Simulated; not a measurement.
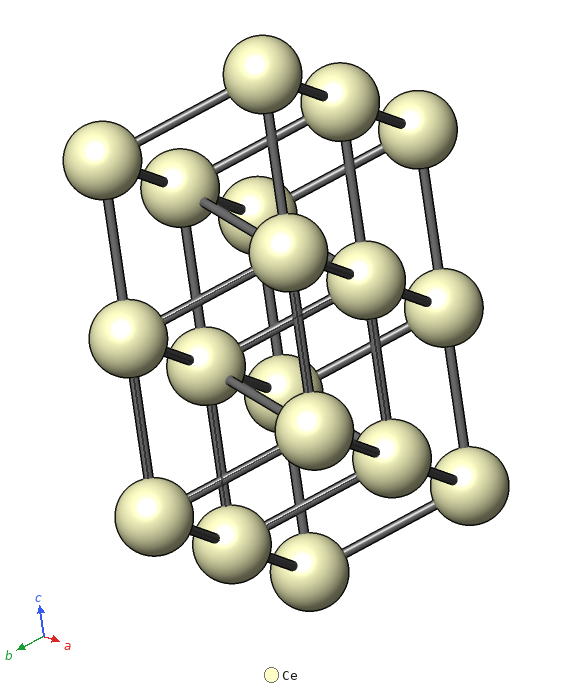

This ball-and-stick model is shown from a general direction. The solid frame is a single simulation cell within a 2×1×2 block.

Here is the input:
```yaml
crystal:
  lattice:
    - [-1.971710002, 1.971710002, 1.971710002]
    - [1.971710002, -1.971710002, 1.971710002]
    - [1.971710002, 1.971710002, -1.971710002]
  atoms:
    - { symbol: Ce, position: [0.0, 0.0, 0.0] }
basis:
  ecutwfc: 600
  ecutrho_ratio: 5
kpoints:
  mp_grid: { grid: [16, 16, 16] }
hamiltonian:
  xc: r2scan
scf:
  occupations: { method: gaussian, width: 0.05 }
output:
  forces: true
  stress: true
  eigenvalues: true
```

Run with DFT r2SCAN, scalar-relativistic, plane waves, PAW and these settings: a kinetic-energy cutoff of 600 eV, Brillouin-zone sampling on a 16×16×16 mesh, Gaussian smearing of 0.05 eV, no spin polarisation (a spin-restricted run, not always the ground state).

Question: Metal or not?

Answer: No gap: in this calculation bands cross the Fermi level.

Question: How far is the cell from zero pressure?

Answer: The computed pressure is -3.9 GPa (stretched: it would shrink).

The initial geometry was a structure type filled with this element by a generator (whether the element takes this form wasn't checked). Earlier steps of the study may have refined or changed the cell and positions. It was run through an electronic-structure code as a DFT input.

Time and hardware: the r2SCAN single point behind this took 16 s of wall time on 2 threads (processor not recorded). The program was a development build.
